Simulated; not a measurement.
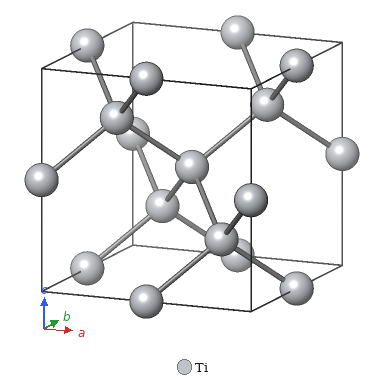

System: Ti, space group Fd-3m (No. 227). The picture shows the conventional cell.

Structure:
```xyz
2
Lattice="0.0000 2.7838 2.7838 2.7838 0.0000 2.7838 2.7838 2.7838 0.0000" Properties=species:S:1:pos:R:3 pbc="T T T"
Ti    0.6960    0.6960    0.6960
Ti    4.8717    4.8717    4.8717
```

Input of one of the runs behind the figure:
```
crystal:
  lattice:
    - [0.0, 2.7461964774, 2.7461964774]
    - [2.7461964774, 0.0, 2.7461964774]
    - [2.7461964774, 2.7461964774, 0.0]
  atoms:
    - { symbol: Ti, position: [0.125, 0.125, 0.125] }
    - { symbol: Ti, position: [0.875, 0.875, 0.875] }
hamiltonian:
  xc: r2scan
  pseudopotentials:
    kind: paw
    paw:
      Ti: "pseudopotentials/Ti.paw"
basis:
  ecutwfc: 500
  fft_grid_basis: typed
kpoints:
  mp_grid: { grid: [11, 11, 11], shift: [0, 0, 0] }
magnetization:
  spin_polarized: false
scf:
  occupations: { method: fermi_dirac, width: 0.1 }
  lower_state_search: "off"
output:
  stress: true
```

Command:
```bash
dft run input.yaml --threads 1 --pin off --max-ram 3584MiB --backend cpu --events-out ev --progress --plain --runs-dir out
```

Calculation: plane-wave DFT, scalar-relativistic PAW made under PBE with cores redone for the functional, no dispersion; the given relaxed cell is scaled uniformly, energy at zero smearing counts from the unscaled cell, pressure at the given Fermi-Dirac smearing is positive in compression. Level: r2SCAN, no spin polarisation.

- wave cutoff: 500 eV
- smearing width: 0.1 eV
- k mesh: 11×11×11

V(given) is 21.57 Å³/atom; the printed pressures vanish at a volume slightly off the minimum of the energy fit, as a finite basis (Pulay stress) and smearing make them.

What does the calculation give for the energy change per atom and pressure against V/V(given)? The V/V(given) takes the values 0.88, 0.92, 0.96, 1.00, 1.04, 1.08, 1.12.

A third-order Birch–Murnaghan fit gives V0 = 21.31 Å³/atom, B0 = 33.6 GPa. The energy change per atom is 28.68 meV at V/V(given) 0.88 and 35.19 meV at 1.12; the lowest computed point is at V/V(given) 1.00 (0.00 meV). The pressure falls from 4.52 GPa at V/V(given) 0.88 to −3.09 GPa at 1.12, and changes sign near 1.00.

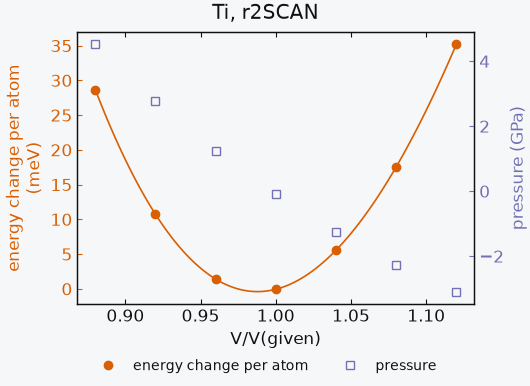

Timing: 7 timed runs behind this (r2SCAN equation of state; inputs of 2 atoms) needed 7.2 to 12 s of wall time each (median 9.9 s), on one thread of Intel Xeon Platinum 8259CL (Skylake/Cascade Lake). The hosts were shared, and the program was a development build.
